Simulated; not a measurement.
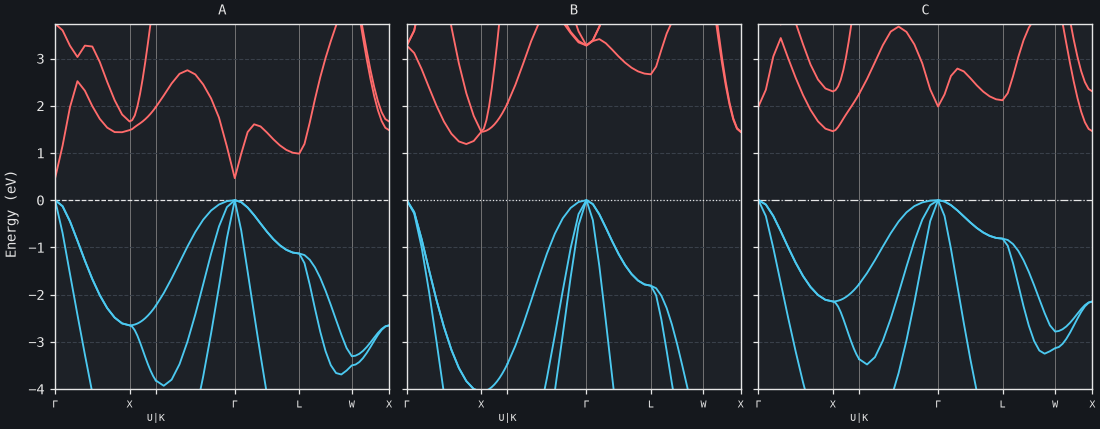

Band structures of three compounds with space group F-43m and 2 atoms in the cell that differ in one element, each in its own cell. Zero is the valence-band top, or the Fermi level for a metal. Computed with an electronic-structure code: DFT, PBE, plane waves, PAW, no spin polarisation.

### Which panel is which compound? They are BAs, AlAs and GaAs.

A is GaAs; B is BAs; C is AlAs. Gaps along the path: BAs 1.19 eV (indirect), at 13.7 Å³ per atom; AlAs 1.46 eV (indirect), at 22.9 Å³ per atom; GaAs 0.47 eV (direct), at 22.7 Å³ per atom. The gap doesn't follow the atomic number of the varied element in one direction.

Time and hardware: 3 timed runs behind this (PBE band structure; inputs of 2 atoms) took 0.91 to 1.5 s of wall time each, on 4 threads of Arm Neoverse V1 or Arm Neoverse V2. The hosts were shared, and the program was a development build.
